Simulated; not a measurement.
The input:

```
crystal:
  lattice:
    - [3.1869658782, 0.0, 0.0]
    - [-1.5934829391, 2.7599934116, 0.0]
    - [0.0, 0.0, 15.6329554067]
  atoms:
    - { symbol: Mo, position: [0.0, 0.0, 0.5] }
    - { symbol: W, position: [0.0, 0.0, 0.0] }
    - { symbol: S, position: [0.3333333333, 0.6666666667, 0.1005117842] }
    - { symbol: S, position: [0.3333333333, 0.6666666667, 0.5999205758] }
    - { symbol: S, position: [0.3333333333, 0.6666666667, 0.4000794242] }
    - { symbol: S, position: [0.3333333333, 0.6666666667, 0.8994882158] }
basis:
  ecutwfc: 500
kpoints:
  mp_grid: { grid: [12, 12, 2] }
  band_path:
    path:
      - [[0.0, 0.0, 0.0], [0.5, 0.0, 0.0], [0.33333333, 0.33333333, 0.0], [0.0, 0.0, 0.0], [0.0, 0.0, 0.5], [0.5, 0.0, 0.5], [0.33333333, 0.33333333, 0.5], [0.0, 0.0, 0.5]]
      - [[0.5, 0.0, 0.5], [0.5, 0.0, 0.0]]
      - [[0.33333333, 0.33333333, 0.5], [0.33333333, 0.33333333, 0.0]]
    npoints: 14
hamiltonian:
  xc: r2scan
scf:
  occupations: { method: gaussian, width: 0.02 }
  n_extra_bands: 15
output:
  forces: true
  stress: true
  eigenvalues: true
  populations: true
  dos: { projected: true, de: 0.02, nscf_kmesh: { grid: [18, 18, 3] } }
  bader: true
  write_density: true
  write_potential: true
  elf: true
  volumetric_format: npy
```

Run as:
```bash
dft run input.yaml --threads 1 --pin off --max-ram 2560MiB --backend cpu --events-out ev --progress --plain --runs-dir out
```

What Bader charges does it give?

The Bader charges are W +1.46 e, Mo +1.32 e and S from −0.73 to −0.66 e. Summed over the cell, W gives up most (1.5 e) and S takes most (2.8 e).

The structure is an invented one, so it need not be a known or stable phase. Spin-orbit coupling is left out, which matters for W.

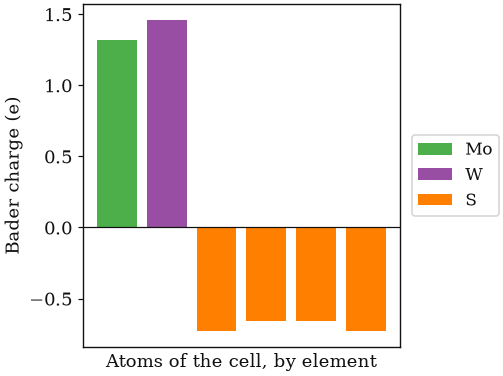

Bader charges of the atoms (positive: electrons lost).

Cost: the r2SCAN single point behind this (6 atoms in its input) took 1.7 min on one thread of Intel Xeon 6975P-C (Granite Rapids), with a peak memory of 1 GiB. The host was shared with other jobs. The program was a development build.
